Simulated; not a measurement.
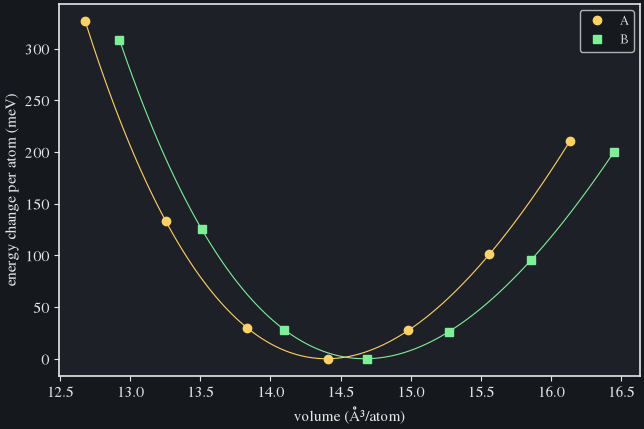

The figure compares two calculations of the energy against volume, each curve from its own zero. The first is for Os, space group P6/mmm (No. 191).

The cell holds 3 atoms.

Calculation: plane-wave DFT, scalar-relativistic PAW made under PBE with cores redone for the functional, no dispersion; the given relaxed cell is scaled uniformly, energy at zero smearing counts from the unscaled cell, pressure at the given Fermi-Dirac smearing is positive in compression. Level: r2SCAN, no spin polarisation.

- wave cutoff: 500 eV
- smearing width: 0.1 eV
- k mesh: 10×10×13

In the second, the level changes from r2SCAN to PBE, each curve being scaled from that level's own relaxed cell. The second calculation uses wave cutoff 420 eV.

Question: Which of A and B is the second calculation, and what did the change do?

Answer: B. The equilibrium volume rises from 14.40 to 14.67 Å³/atom (+1.9 %) and the bulk modulus falls from 400 to 371 GPa (−7.3 %).

V0 and the bulk modulus come from third-order Birch–Murnaghan fits.

Wall time of the runs with 3 atoms in the input: PBE equation of state (7 runs), 7 to 12 s each; r2SCAN equation of state (7 runs), 15 to 33 s each. They ran on one thread of Intel Xeon Platinum 8259CL (Skylake/Cascade Lake). Each time covers all that its run computed. The hosts were shared with other jobs. The program was a development build.
